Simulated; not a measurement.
```
CELL_PARAMETERS angstrom
3.54300 0.00000 0.00000
-1.77150 3.06833 0.00000
0.00000 0.00000 38.80000
ATOMIC_POSITIONS crystal
S 0.66667 0.33333 0.23196
Pt 0.00000 0.00000 0.26366
S 0.33333 0.66667 0.29536
S 0.66667 0.33333 0.36186
Pt 0.00000 0.00000 0.39356
S 0.33333 0.66667 0.42526
```

Method: DFT LDA, scalar-relativistic, plane waves, PAW.

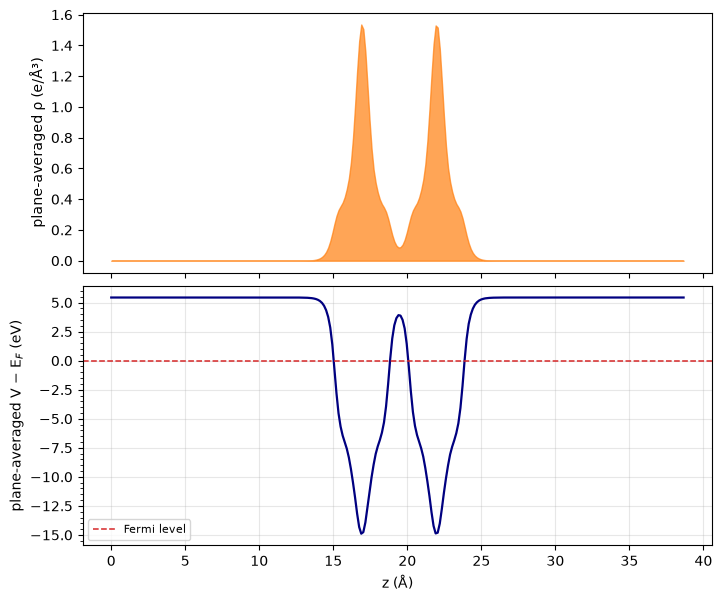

PtS₂. Plane average of the electrostatic potential energy of an electron and of the valence pseudo-density across the slab.

In a PAW calculation such maps are meaningful between the atoms, not at the nuclei.

> How far above the Fermi level of the calculation is the vacuum level?

5.4 eV. The slab has a gap, so where the Fermi level lies in it, or at its edge, is a convention, and this isn't a work function in the metallic sense.

> How thick is the slab, and how wide the vacuum?

The outermost nuclei are 7.5 Å apart, in 6 atomic planes; the rest of the cell's height, 31.3 Å, is vacuum.

Run time: the LDA single point behind this (6 atoms in its input) took 5.3 s of wall time on 8 threads of Arm Neoverse V1, with a peak memory of 1.2 GiB. The host was shared, and the program was a development build.
